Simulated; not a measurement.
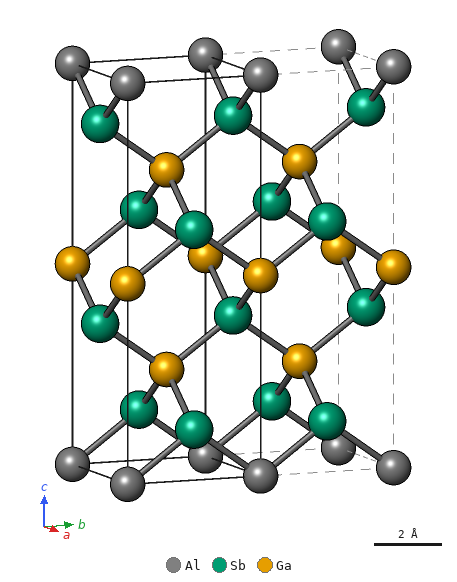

An orthographic ball-and-stick view of the structure, slightly off an axis. The conventional unit cell (solid box) is repeated to 1×2×1 cells.

AlGa₃Sb₄, space group P-4m2 (No. 115), a = 4.35 Å, b = 4.35 Å, c = 12.25 Å, α = 90.00°, β = 90.00°, γ = 90.00°.

Results below were computed with difference of finished runs, DFT, PBE0, plane waves, PAW; the settings were plane-wave cutoff 420 eV.

### Classify it as metallic or gapped, with the value.

A semiconductor at this level, with a gap of 1.59 eV.

The structure comes from a structure type filled with these elements by a generator (whether the compound takes this form wasn't checked). Earlier steps of the study, as a rule a relaxation of our own, may have changed the cell and positions, so they can lie some per cent off the listed ones. An electronic-structure calculation with the program was run on it.
